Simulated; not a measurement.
Input of the run:

```
crystal:
  lattice:
    - [-3.5289574254, 3.5289574254, 3.1353148211]
    - [3.5289574254, -3.5289574254, 3.1353148211]
    - [3.5289574254, 3.5289574254, -3.1353148211]
  atoms:
    - { symbol: Si, position: [0.5, 0.5, 0.0] }
    - { symbol: Si, position: [0.25, 0.75, 0.5] }
    - { symbol: Ce, position: [0.75, 0.25, 0.5] }
    - { symbol: Ce, position: [0.0, 0.0, 0.0] }
    - { symbol: O, position: [0.1521653378, 0.3306819595, 0.8214833783] }
    - { symbol: O, position: [0.5978346622, 0.9193180405, 0.6785166217] }
    - { symbol: O, position: [0.2408014188, 0.9193180405, 0.3214833783] }
    - { symbol: O, position: [0.5091985812, 0.3306819595, 0.1785166217] }
    - { symbol: O, position: [0.6693180405, 0.8478346622, 0.1785166217] }
    - { symbol: O, position: [0.0806819595, 0.7591985812, 0.6785166217] }
    - { symbol: O, position: [0.0806819595, 0.4021653378, 0.3214833783] }
    - { symbol: O, position: [0.6693180405, 0.4908014188, 0.8214833783] }
basis:
  ecutwfc: 420
  ecutrho_ratio: 4
kpoints:
  mp_grid: { grid: [6, 6, 6] }
  band_path:
    path:
      - [[0.0, 0.0, 0.0], [0.0, 0.0, 0.5], [-0.5, 0.5, 0.5], [0.0, 0.0, 0.0], [0.44733744, 0.44733744, -0.44733744]]
      - [[-0.44733744, 0.55266256, 0.44733744], [-0.5, 0.5, 0.5]]
      - [[0.0, 0.0, 0.5], [0.25, 0.25, 0.25], [0.0, 0.5, 0.0], [0.0, 0.0, 0.0]]
    npoints: 10
hamiltonian:
  xc: pbe
scf:
  occupations: { method: gaussian, width: 0.05 }
  n_extra_bands: 40
output:
  forces: true
  stress: true
  eigenvalues: true
  populations: true
  hubbard: { sites: [{ species: Ce, l: f }] }
  dos: { projected: true, de: 0.02, nscf_kmesh: { grid: [9, 9, 9] } }
  bader: false
  write_density: true
  write_potential: true
  elf: true
  volumetric_format: npy
```

Launched with:
```bash
dft run input.yaml --threads 4 --pin off --max-ram 8192MiB --backend cpu --events-out ev --progress --plain --runs-dir out
```

What will the band structure and density of states look like? The path is Γ–X–M–Γ–Z|Z0–M|X–P–N–Γ.

The bands leave a gap. The gap along this path is 1.48 eV, from the valence-band top between Γ and Z to the conduction-band bottom between Γ and Z; the smallest direct gap, between Γ and Z, is only slightly larger at 1.49 eV. The top valence band spans 0.7 eV and the lowest conduction band 0.1 eV. The direct gaps are 1.51 eV at Γ, 1.96 eV at P and 1.81 eV at M. By projected weight, the top eV of the valence band is O 2p (90 %); the bottom eV of the conduction band is Ce 4f almost alone. The gap is of charge-transfer type, from anion p to metal f states.

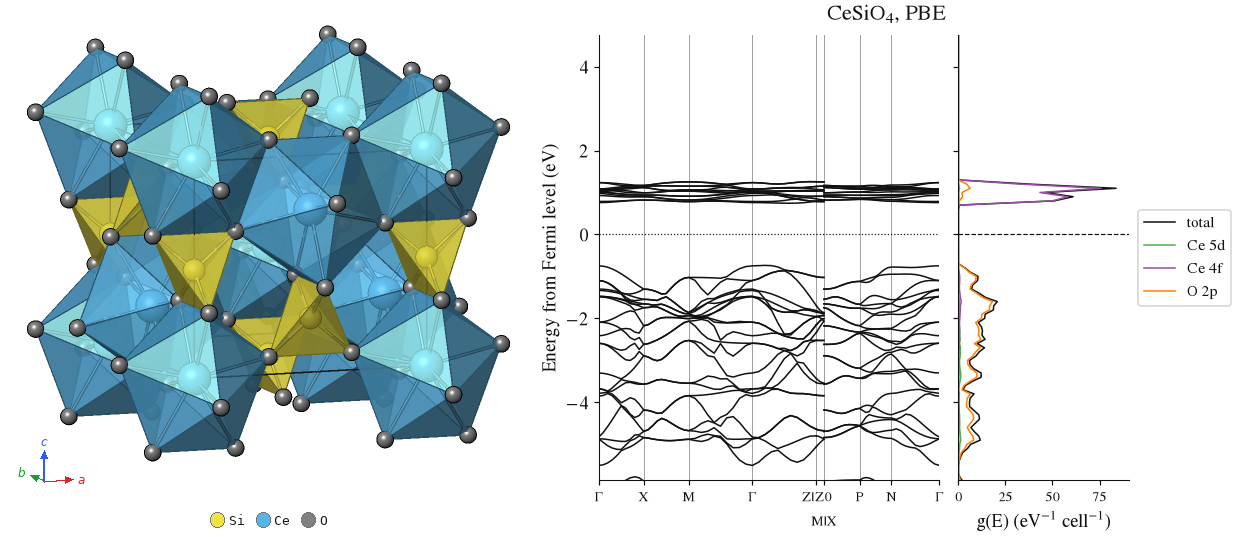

Band structure and density of states, beside the structure. Energies are counted from the Fermi level. The partial curves are projected on Löwdin-orthogonalised atomic shells.

Cost: the PBE single point behind this (12 atoms in its input) needed 34 s (wall time) on 4 threads of Arm Neoverse V1, with a peak memory of 0.96 GiB. The host was shared, so the time is rough. The program was a development build.
